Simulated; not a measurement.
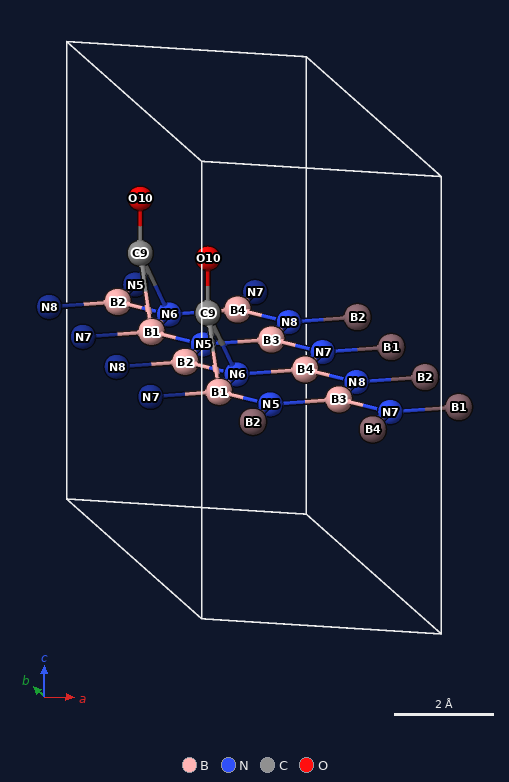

Fig. 1: The structure as given in the input (ball-and-stick view of the 1 × 2 repeat of the cell, with the vacuum cut short, seen slightly off an axis; neighbours outside the cell are drawn fainter; atoms are numbered from 1 in the order of the input). An atom can appear more than once, as a periodic image.

## Run report: B4CN4O, geometry relaxation

- system: B4CN4O (slab, 10 atoms in the cell)
- method: DFT PBE+D3(BJ), scalar-relativistic, plane waves, PAW, PAW set soft_1

The input holds or restrains some coordinates. Forces given for the steps count only the free coordinates.

### Input file
```yaml
crystal:
  lattice:
    - [5.016356561, -1.0e-10, 0.0]
    - [-2.5081782804, 4.3442922163, 0.0]
    - [0.0, 0.0, 16.65]
  atoms:
    - { symbol: B, position: [0.1666666667, 0.3333333333, 0.2402402402] }
    - { symbol: B, position: [0.1666666667, 0.8333333333, 0.2402402402] }
    - { symbol: B, position: [0.6666666667, 0.3333333333, 0.2402402402] }
    - { symbol: B, position: [0.6666666667, 0.8333333333, 0.2402402402] }
    - { symbol: "N", position: [0.3333333333, 0.1666666667, 0.2402402402] }
    - { symbol: "N", position: [0.3333333333, 0.6666666667, 0.2402402402] }
    - { symbol: "N", position: [0.8333333333, 0.1666666667, 0.2402402402] }
    - { symbol: "N", position: [0.8333333333, 0.6666666667, 0.2402402402] }
    - { symbol: C, position: [0.1666666667, 0.5, 0.3267267267] }
    - { symbol: O, position: [0.1666666667, 0.5, 0.3957957958] }
basis:
  ecutwfc: 420
kpoints:
  mp_grid: { grid: [6, 6, 1] }
hamiltonian:
  xc: pbe
  pseudopotentials: { kind: paw, paw: { folder: soft_1 } }
  dispersion: d3bj
scf:
  occupations: { method: gaussian, width: 0.05 }
output:
  forces: true
  eigenvalues: true
relax:
  adjacent_minimum: "off"
  f_tol: 0.025
  max_steps: 30
  constraints: [{ sites: [] }, { sites: [8, 9], fix: xy }]
efield:
  axis: 3
  dipole_correction: true
  ramp_width: 0.04
```

Machine: 1 thread of Arm Neoverse V2, 24 GiB of memory available, shared host.

Launch command:
```bash
dft run input.yaml --threads 1 --pin off --max-ram 3072MiB --backend cpu --events-out ev --progress --plain --runs-dir out
```

### What the program printed
```
Error: invalid value for `relax.constraints`: `sites: []` names no atom of the resolved cell
```

### Outcome

| quantity | value |
| --- | --- |
| outcome | refused by the program |

### Diagnosis

The program refused the input: “invalid value for `relax.constraints`: `sites: []` names no atom of the resolved cell”

Time and hardware: the PBE+D3(BJ) relaxation behind this (10 atoms in its input) lasted 0.06 s of wall time on one thread of Arm Neoverse V2. The machine was shared, and the program was a development build.
